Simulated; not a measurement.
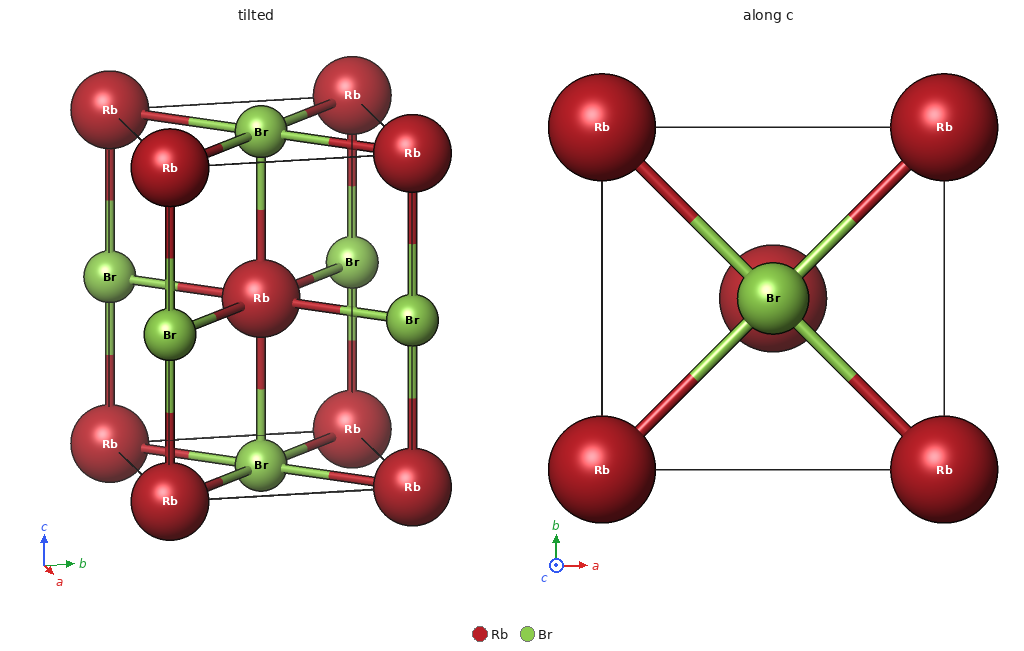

Ball-and-stick representation of a periodic structure, projected slightly off an axis and along the c axis. The wireframe shows the conventional unit cell.

RbBr, space group I4/mmm (No. 139), a = 5.005 Å, b = 5.005 Å, c = 6.886 Å, α = 90.00°, β = 90.00°, γ = 90.00°. The initial geometry was a structure type filled with these elements by a generator (whether the compound takes this form wasn't checked). The cell was then strained or its atoms displaced on purpose. It was run through an electronic-structure code as a DFT input.

This one geometry was computed with an electronic-structure code (DFT, plane waves, PAW) at three levels of theory: PBE, HSE06 and r2SCAN. It was relaxed with r2SCAN and then strained.

### How does the band gap change with the level of theory?

PBE: a gap of 4.18 eV, direct; r2SCAN: a gap of 4.78 eV, direct; HSE06: a gap of 5.32 eV, direct.

### Collect the results in a table.

| level | cutoff (eV) | k-mesh of the run's cell | gap (eV) | pressure (GPa) |
| --- | --- | --- | --- | --- |
| PBE | 420 | 6×6×6 | 4.18 | 0.0 |
| HSE06 | 420 | 4×4×4 | 5.32 | -0.2 |
| r2SCAN | 500 | 6×6×6 | 4.78 | -0.5 |

Gaps are taken on the k-mesh, the band path or extra points of each run.

Wall times with 2 atoms in the input: PBE single point, 0.86 s; r2SCAN single point, 2.2 s; HSE06 single point, 15 s. They ran on 4 threads (processor not recorded). This isn't a like-for-like benchmark. The program was a development build.
